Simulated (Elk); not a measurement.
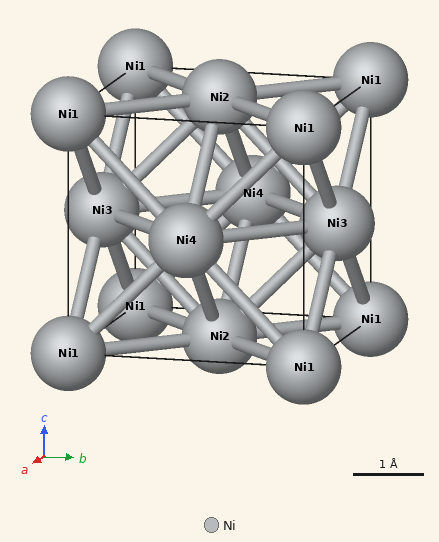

Fig. 1: The input geometry (ball-and-stick view of the cell of the calculation, seen slightly off an axis; atoms are numbered from 1 in the order of the input). Near neighbours in the crystal (not all of them lie inside the picture): Ni has 12 Ni at 2.49 Å.

## Ni: density-of-states calculation (part 1 of 2)

System: Ni (Fm-3m, 4 atoms in the cell).
Method: DFT, PBE, all-electron APW+lo, core hole, Dirac cores, scalar-relativistic bands, spin-polarised (Elk 11.2.3 (patched build)).

The structure was built on a prototype by a generator; it need not be a known phase. It belongs to a series of runs on one base structure; here: hole of 0.75 electron in 2p3/2 of atom 1 (Ni).

## The input (elk.in)
```
tasks
  0
  10

xctype
  20

rgkmax
  7.0

gmaxvr
  12.0

lmaxapw
  8

lmaxo
  6

lmaxi
  3

nrmtscf
  1.5

nempty
  12

epspot
  1e-06

epsengy
  1e-05

maxscl
  120

lradstp
  4

swidth
  0.003

reducebf
  0.5

spinpol
  .true.

sppath
  './'

avec
  6.65070674675 0.00000000000 0.00000000000
  0.00000000000 6.65070674675 0.00000000000
  0.00000000000 0.00000000000 6.65070674675

atoms
  2
  'Ni_h1.in'
  1
  0.000000000000 0.000000000000 0.000000000000   0.000 0.000 -0.500
  'Ni.in'
  3
  0.500000000000 0.500000000000 0.000000000000   0.000 0.000 -0.500
  0.500000000000 0.000000000000 0.500000000000   0.000 0.000 -0.500
  0.000000000000 0.500000000000 0.500000000000   0.000 0.000 -0.500

ngridk
  7 7 7

wplot
  150 100 1
  -0.45 0.75
```

Launch command:
```bash
OMP_NUM_THREADS=1 elk
```

## Standard output
```
┌─────────────────────────────────┐
│ Elk code version 11.2.3 started │
└─────────────────────────────────┘

Info(readinput): the functional depends on the density's gradient
 twice the muffin-tin radial points are taken where nrmtscf is not given

┌──────────────────┐
│ Current task : 0 │
└──────────────────┘

Warning(gndstate): core states of species 1 leak from the muffin-tin :   0.5986593580E-03

Warning(gndstate): core states of species 2 leak from the muffin-tin :   0.6842131974E-03

┌───────────────────┐
│ Current task : 10 │
└───────────────────┘

Info(writedos):
 Total density of states written to TDOS.OUT

 Partial density of states written to PDOS_Sss_Aaaaa.OUT
 for all species and atoms

 Spin-quantisation axis :    0.000000000       0.000000000       1.000000000

 Eigenvalues of a random matrix symmetrised with the site
 symmetries in the Yₗₘ basis written to ELMIREP.OUT for all
 species and atoms. Degenerate eigenvalues correspond to
 irreducible representations of each site symmetry group

 Interstitial density of states written to IDOS.OUT

 Fermi energy is at zero in plots

 DOS units are states/Hartree/unit cell

┌──────────────────┐
│ Elk code stopped │
└──────────────────┘
```

## INFO.OUT (set-up, first and last loops)
```
┌─────────────────────────┐
│ Elk code version 11.2.3 │
└─────────────────────────┘

All units are atomic (Hartree, Bohr, etc.)

┌─────────────────────────────────────────────────┐
│ Ground-state run starting from atomic densities │
└─────────────────────────────────────────────────┘

Lattice vectors :
   6.650706747       0.000000000       0.000000000
   0.000000000       6.650706747       0.000000000
   0.000000000       0.000000000       6.650706747

Reciprocal lattice vectors :
  0.9447394911       0.000000000       0.000000000
   0.000000000      0.9447394911       0.000000000
   0.000000000       0.000000000      0.9447394911

Unit cell volume      :    294.1733973
Brillouin zone volume :   0.8432108944

Muffin-tin inner radius fraction :   0.1000000000E-01

Nuclei treated as point charges

Species : 1 (Ni_h1)
 parameters loaded from : Ni_h1.in
 name : nickel
 nuclear charge    :   -28.00000000
 electronic charge :    28.00000000
 atomic mass :    106991.5231
 muffin-tin radius :    2.230000000
 number of radial points in muffin-tin :    749
 inner part over the whole radius :   0.9861208080E-02
 number on inner part of muffin-tin    :    533
 approximate nuclear radius :   0.7325707712E-04
 number of mesh points to nuclear radius :    266
 atomic positions (lattice), magnetic fields (Cartesian) :
  1 :   0.00000000  0.00000000  0.00000000    0.00000000  0.00000000 -0.50000000

Species : 2 (Ni)
 parameters loaded from : Ni.in
 name : nickel
 nuclear charge    :   -28.00000000
 electronic charge :    28.00000000
 atomic mass :    106991.5231
 muffin-tin radius :    2.230000000
 number of radial points in muffin-tin :    749
 inner part over the whole radius :   0.9861208080E-02
 number on inner part of muffin-tin    :    533
 approximate nuclear radius :   0.7325707712E-04
 number of mesh points to nuclear radius :    266
 atomic positions (lattice), magnetic fields (Cartesian) :
  1 :   0.50000000  0.50000000  0.00000000    0.00000000  0.00000000 -0.50000000
  2 :   0.50000000  0.00000000  0.50000000    0.00000000  0.00000000 -0.50000000
  3 :   0.00000000  0.50000000  0.50000000    0.00000000  0.00000000 -0.50000000

Total number of atoms per unit cell :    4
Total muffin-tin volume :    185.8074785
 ratio of muffin-tin to unit cell volume :   0.6316257018

Spin treatment :
 spin-polarised
 global magnetic field (Cartesian) :    0.000000000       0.000000000       0.000000000
 collinear magnetisation in z-direction

Number of Bravais lattice symmetries :   48
Number of crystal symmetries         :   48
Crystal has inversion symmetry
Real symmetric eigensolver will be used

k-point grid :      7     7     7
k-point offset :    0.000000000       0.000000000       0.000000000
k-point set is reduced with full crystal symmetry group
Total number of k-points :       20

Muffin-tin radius times maximum |G+k| :    7.000000000
 using average radius
Maximum |G+k| for APW functions       :    3.139013453
Maximum (1/2)|G+k|²                   :    4.926702729
Maximum |G| for potential and density :    12.00000000
Constant for pseudocharge density :    7
 order of it for each species :   14  14
 order of it for pair densities of each species (exact exchange by exxq0 0: 14) :   10  10
Radial integration step length :    4

G-vector grid sizes :     27    27    27
Number of G-vectors :     8601

Maximum angular momentum used for
 APW functions            :    8
 outer part of muffin-tin :    6
 inner part of muffin-tin :    3

Total nuclear charge    :   -112.0000000
Total core charge       :    47.25000000
Total valence charge    :    64.75000000
Total excess charge     :    0.000000000
Total electronic charge :    112.0000000

Effective Wigner radius, rₛ :   0.8559181872

Number of empty states         :     48
Total number of valence states :    162
Total number of core states    :     48

Third-order local-orbitals added for an l without core states : T
Total number of local-orbitals :     88

Exchange-correlation functional :     20     0     0
 Perdew-Burke-Ernzerhof, Phys. Rev. Lett. 77, 3865 (1996)
 gradient requirement :    1
 generalised gradient approximation (GGA)

Smearing type :    3
 Fermi-Dirac
Smearing width :   0.3000000000E-02
Effective electronic temperature (K) :    947.3250744

Mixing type :    3
 Broyden mixing, J. Phys. A: Math. Gen. 17, L317 (1984)

Kohn-Sham potential initialised from atomic data

┌──────────────────────────────┐
│ Self-consistent loop started │
└──────────────────────────────┘

┌─────────────────┐
│ Loop number : 1 │
└─────────────────┘

Energies :
 Fermi                       :     0.21393373852539
 sum of occupied eigenvalues :     -3495.6445283222
 electron kinetic            :      6153.9891174570
 core electron kinetic       :      5505.3795469660
 Coulomb                     :     -11961.666934282
 Coulomb potential           :     -9314.3059424362
 nuclear-nuclear             :     -1080.9473344229
 electron-nuclear            :     -12489.132860628
 Hartree                     :      1608.4132607685
 Madelung                    :     -7304.5139630638
 xc potential                :     -335.04030478509
 xc effective B-field        :    -0.12063543709428
 external B-field            :      0.0000000000000
 exchange                    :     -247.46659158248
 correlation                 :     -5.3661302818433
 electron entropic           :    -0.55780605267991E-02
 total energy                :     -6060.5161167497
 (external B-field energy excluded from total)

Charges :
 core                        :    47.25000000
 valence                     :    64.75000000
 interstitial                :    4.373395557
 muffin-tins (core leakage)
  species : 1 (Ni_h1)
   atom 1                    :    27.01895427     (  0.5939107516E-03)
  species : 2 (Ni)
   atom 1                    :    26.86921672     (  0.6876584501E-03)
   atom 2                    :    26.86921672     (  0.6876584501E-03)
   atom 3                    :    26.86921672     (  0.6876584501E-03)
 total in muffin-tins        :    107.6266044
 total calculated charge     :    111.9966239
 total charge                :    112.0000000
 error                       :   0.3376137234E-02

Moments :
 interstitial                :  -0.2670195213
 muffin-tins
  species : 1 (Ni_h1)
   atom 1                    :   0.5728108535
  species : 2 (Ni)
   atom 1                    :    1.215481336
   atom 2                    :    1.215481336
   atom 3                    :    1.215481336
 total in muffin-tins        :    4.219254860
 total moment                :    3.952235339

┌─────────────────┐
│ Loop number : 2 │
└─────────────────┘

Energies :
 Fermi                       :     0.21432721213657
 sum of occupied eigenvalues :     -3495.5788139113
 electron kinetic            :      6146.9714396751
 core electron kinetic       :      5501.7866927292
 Coulomb                     :     -11961.822004640
 Coulomb potential           :     -9314.2012895762
 nuclear-nuclear             :     -1080.9473344229
 electron-nuclear            :     -12489.551252686
 Hartree                     :      1608.6765824693
 Madelung                    :     -7304.7213598516
 xc potential                :     -328.20083123802
 xc effective B-field        :    -0.11964487029953
 external B-field            :      0.0000000000000
 exchange                    :     -247.48204829945
 correlation                 :     -5.3661421965947
 electron entropic           :    -0.55646718838200E-02
 total energy                :     -6067.7043201326
 (external B-field energy excluded from total)

Charges :
 core                        :    47.25000000
 valence                     :    64.75000000
 interstitial                :    4.366776663
 muffin-tins (core leakage)
  species : 1 (Ni_h1)
   atom 1                    :    27.01315052     (  0.5939399595E-03)
  species : 2 (Ni)
   atom 1                    :    26.87335761     (  0.6871819668E-03)
   atom 2                    :    26.87335761     (  0.6871819668E-03)
   atom 3                    :    26.87335761     (  0.6871819668E-03)
 total in muffin-tins        :    107.6332233
 total calculated charge     :    111.9966261
 total charge                :    112.0000000
 error                       :   0.3373895320E-02

Moments :
 interstitial                :  -0.2674117873
 muffin-tins
  species : 1 (Ni_h1)
   atom 1                    :   0.5734726848
  species : 2 (Ni)
   atom 1                    :    1.209223063
   atom 2                    :    1.209223063
   atom 3                    :    1.209223063
 total in muffin-tins        :    4.201141873
 total moment                :    3.933730086

RMS change in Kohn-Sham potential (target) :    4.008750384     (  0.1000000000E-05)
Absolute change in total energy (target)   :    7.188203383     (  0.1000000000E-04)

[... loops left out ...]

┌──────────────────┐
│ Loop number : 24 │
└──────────────────┘

Energies :
 Fermi                       :     0.28648477456330
 sum of occupied eigenvalues :     -3482.5858391182
 electron kinetic            :      6157.2512958620
 core electron kinetic       :      5505.3990992326
 Coulomb                     :     -11964.094205173
 Coulomb potential           :     -9310.9965664754
 nuclear-nuclear             :     -1080.9473344229
 electron-nuclear            :     -12497.630005810
 Hartree                     :      1614.4831350604
 Madelung                    :     -7308.5959219348
 xc potential                :     -328.82226568012
 xc effective B-field        :    -0.18301213071698E-01
 external B-field            :      0.0000000000000
 exchange                    :     -247.77505852271
 correlation                 :     -5.3667682600741
 electron entropic           :    -0.45700093058139E-02
 total energy                :     -6059.9893061026
 (external B-field energy excluded from total)
```

Run time: the Elk run behind this (4 atoms in its input) took 2.6 min of wall time on one thread of Arm Neoverse V1. The host was shared, so the time is rough.
